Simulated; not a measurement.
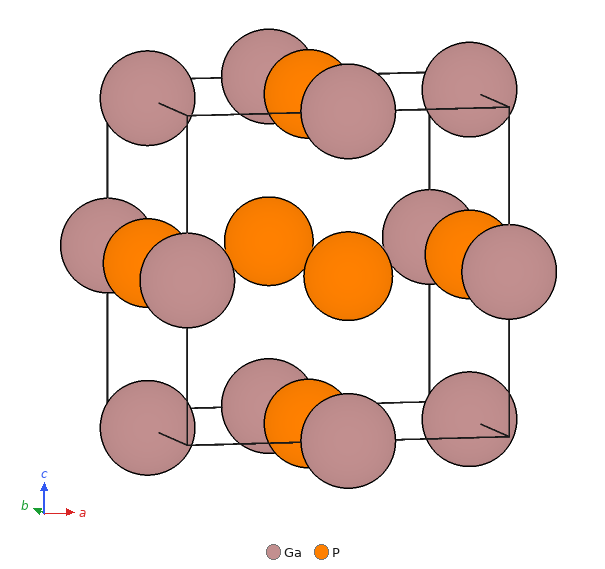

Structure drawing (spheres-only), viewed slightly off an axis. The lines enclose the simulation cell; boundary atoms appear with their images.

Input file:
```yaml
crystal:
  lattice:
    - [4.941932457, 0.0, 0.0]
    - [0.0, 4.941932457, 0.0]
    - [0.0, 0.0, 4.941932457]
  atoms:
    - { symbol: Ga, position: [0.0, 0.5, 0.0] }
    - { symbol: Ga, position: [0.0, 0.0, 0.5] }
    - { symbol: Ga, position: [0.5, 0.0, 0.0] }
    - { symbol: P, position: [0.5, 0.0, 0.5] }
    - { symbol: P, position: [0.5, 0.5, 0.0] }
    - { symbol: P, position: [0.0, 0.5, 0.5] }
basis:
  ecutwfc: 420
kpoints:
  mp_grid: { grid: [8, 8, 8] }
  band_path:
    path:
      - [[0.0, 0.0, 0.0], [0.0, 0.5, 0.0], [0.5, 0.5, 0.0], [0.0, 0.0, 0.0], [0.5, 0.5, 0.5], [0.0, 0.5, 0.0]]
      - [[0.5, 0.5, 0.5], [0.5, 0.5, 0.0]]
    npoints: 14
hamiltonian:
  xc: pbe
scf:
  occupations: { method: gaussian, width: 0.1 }
  n_extra_bands: 15
output:
  forces: true
  stress: true
  eigenvalues: true
  populations: true
  dos: { projected: true, de: 0.02, nscf_kmesh: { grid: [10, 10, 10] } }
  bader: true
```
Run as:
```sh
dft run input.yaml --threads 1 --pin off --max-ram 2048MiB --backend cpu --events-out ev --progress --plain --runs-dir out
```

Level of theory and settings: unnamed code, DFT PBE, scalar-relativistic, plane waves, PAW, plane waves up to 420 eV, an 8×8×8 grid in reciprocal space, Gaussian smearing of 0.1 eV, no spin polarisation.

> How are the electrons shared out in a Bader analysis?

Ga +0.57 e; P -0.57 e.

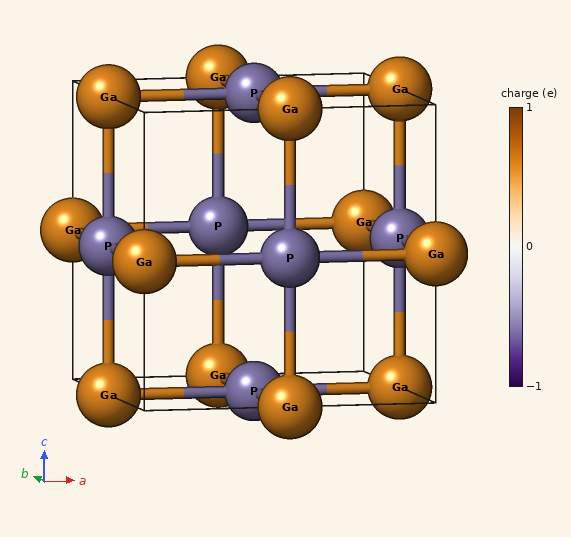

The atoms coloured by those charges.

Source of the structure: a structure type filled with these elements by a generator (whether the compound takes this form wasn't checked). Earlier steps of the study may have refined or changed the cell and positions. An electronic-structure calculation with the program was run on it.

Timing: the PBE single point behind this (6 atoms in its input) took 86 s on one thread of Arm Neoverse V1, with a peak memory of 0.5 GiB. The host was shared, so the time is rough. The program was a development build.
